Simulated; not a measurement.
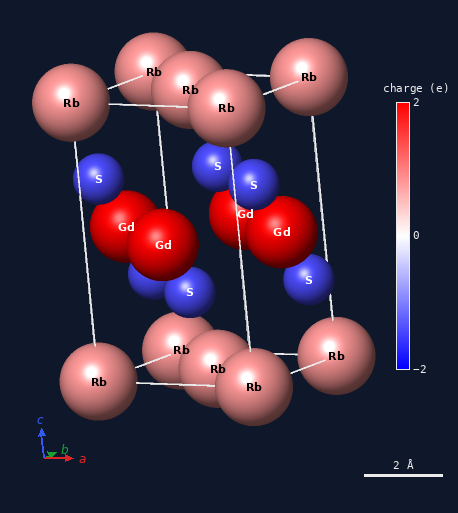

The figure gives a spheres-only picture of the atoms, viewed slightly off an axis. Thin lines show the cell (the run's own, in a reduced setting), with boundary atoms drawn in all their periodic places. The atoms of this RbGdS₂ cell are coloured by their Bader charge.

The calculation: unnamed code, DFT, PAW plane waves, r2SCAN+U, with an energy cutoff of 500 eV, k-points about 0.34 Å⁻¹ apart, Fermi-Dirac smearing of 0.1 eV, U = 6.84 eV and J = 0.83 eV on Gd f, collinear spins. The state is ferromagnetic.

Which atoms are positive and which negative?

Answer. Most positive: Gd; most negative: S. Charges: about Rb +0.8 e; Gd +2.0 e; S -1.4 e.

About the cell: it is a generated cell, made by putting these elements into a known structure type (the compound may or may not exist in this form), and it is unrelaxed. It was run through an electronic-structure code as a DFT input.

Time and hardware: the run behind this (8 atoms in its input) took 3.7 min (wall time) on one thread (processor not recorded). The program was a development build.
